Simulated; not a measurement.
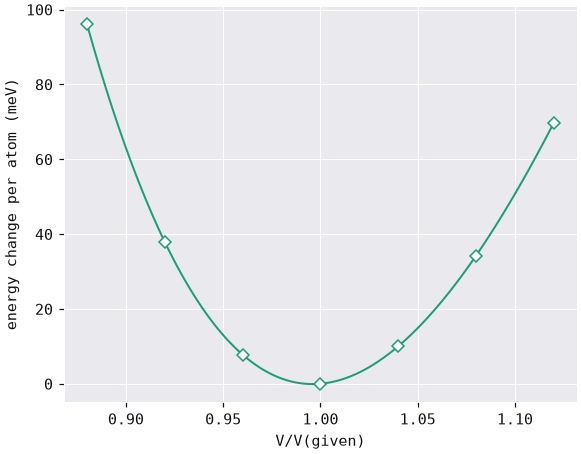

The plot gives the computed energy change per atom against V/V(given).

How it was computed, with an electronic-structure code: plane-wave DFT, scalar-relativistic PAW made under PBE with cores redone for the functional, no dispersion; the given relaxed cell is scaled uniformly, energy at zero smearing counts from the unscaled cell, pressure at the given Fermi-Dirac smearing is positive in compression. Level: PBEsol, no spin polarisation.

For which of these solids was it computed?
A. W, Pm-3m (No. 221), 17.8 Å³/atom
B. Hf, P6_3/mmc (No. 194), 21.7 Å³/atom
C. Sb, P6/mmm (No. 191), 26.3 Å³/atom

Answer. C, Sb: energy change per atom from 0.00 meV to 96.06 meV, V0 26.22 Å³/atom, B0 68.7 GPa. The others give: Hf, energy change per atom from 0 meV to 129 meV, V0 21.73 Å³/atom, B0 111 GPa; W, energy change per atom from 0 meV to 220 meV, V0 17.75 Å³/atom, B0 226 GPa.

Time and hardware: 21 timed runs behind this (PBEsol equation of state) took 0.8 to 11 s of wall time each (median 3 s), on 2 threads of Arm Neoverse V2 or Intel Xeon Platinum 8375C (Ice Lake). The hosts were shared, and the program was a development build.
